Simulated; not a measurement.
```xyz
6
Lattice="3.2185 0.0000 0.0000 -1.6092 2.7873 0.0000 0.0000 0.0000 12.0204" Properties=species:S:1:pos:R:3 pbc="T T T"
W     0.0000    1.8582    7.5128
W     1.6092    0.9291    1.5027
S     1.6092    0.9291    9.0593
S     0.0000    1.8582    3.0491
S     0.0000    0.0000   11.9763
S     0.0000    0.0000    5.9661
```

Space group P6₃mc; a cell that goes back to a database of computed crystals (as listed there, or changed since), not necessarily the ambient phase; started from the SnS2-186 prototype, which need not be the ambient phase.

Theory: DFT, r2SCAN+rVV10, plane waves, PAW.

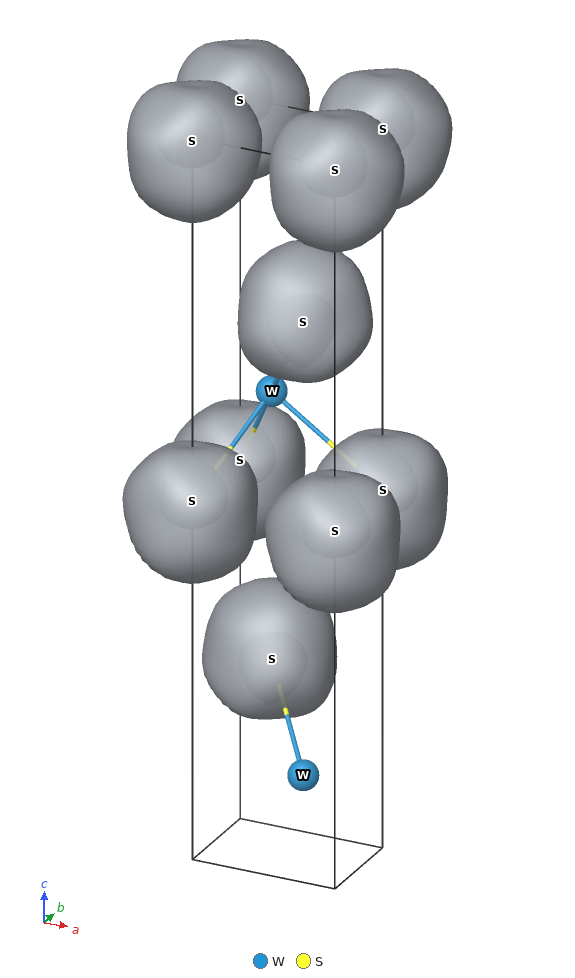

WS₂. Isosurface of the electron localisation function at 0.7 (grey), seen slightly off an axis. Core shells and regions of very low density are left out. Sticks mark near contacts.

In a PAW calculation such maps are meaningful between the atoms, not at the nuclei.

### Where are the electrons localised?

At this value the surface marks out four regions wrapped around S (the valence shell of each), counted in one cell of 6 atoms. Regions shared between cells count once. Along the contacts the grid gives the following. W–S (2.42 Å): the ELF peaks at about 0.85 in the valence shell of S, 0.8 Å from its nucleus, and is about 0.40 at the midpoint.

Timing: the r2SCAN+rVV10 relaxation behind this (6 atoms in its input) needed 3.7 min on 2 threads of Intel Xeon at 2.5 GHz (Skylake/Cascade Lake), with a peak memory of 0.74 GiB. Command: `dft run input.yaml --threads 2 --pin off --max-ram 2211MiB --backend cpu --events-out ev --progress --plain --runs-dir out`. The host was shared, so the time is rough. The program was a development build.
